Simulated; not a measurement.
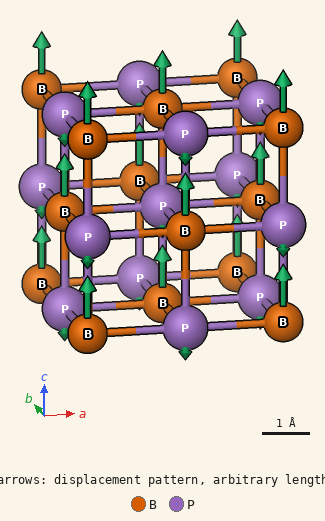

One vibrational mode of a crystal of BP (a generated structure) at a fixed volume at the zone centre. Displacements are drawn as green arrows; their common scale and sign are arbitrary. Style: ball-and-stick. Shown: the conventional cell (4 times the calculation's cell), slightly off an axis. Lengths and directions refer to the drawn axes.

Method: DFT LDA, scalar-relativistic, plane waves, PAW.

The input:
```yaml
crystal:
  lattice:
    - [0.0, 2.1585, 2.1585]
    - [2.1585, 0.0, 2.1585]
    - [2.1585, 2.1585, 0.0]
  atoms:
    - { symbol: B, position: [0.0, 0.0, 0.0] }
    - { symbol: P, position: [0.5, 0.5, 0.5] }
basis:
  ecutwfc: 420
kpoints:
  mp_grid: { grid: [16, 16, 16] }
hamiltonian:
  xc: lda
scf:
  occupations: { method: fermi_dirac, width: 0.15 }
output:
  eigenvalues: true
phonons:
  method: dfpt
  eigenvectors: true
```

Launched with:
```bash
dft run input.yaml --threads 1 --pin off --max-ram 1228MiB --backend cpu --events-out ev --progress --plain --runs-dir out
```

The frequencies depend somewhat on the k-mesh and the smearing.

Question: Give the symmetry, activity and frequency of this mode.

Answer: This is the T₁u mode (triply degenerate; one member of the set is drawn) at 190i cm⁻¹, the only optical level, infrared-active by symmetry. The B sublattice moves against the P sublattice, along c; it stretches short B–P bonds (2.16 Å); the kinetic energy is shared as B 74 %, P 26 %. In this calculation the crystal has no gap, so free carriers would screen its infrared response. The frequency is imaginary, so the structure is unstable against this distortion. Freezing in the drawn pattern lowers the space group from Fm-3m to I4mm (No. 107).

The LDA phonon run behind this took 26 s on one thread (processor not recorded). The program was a development build.
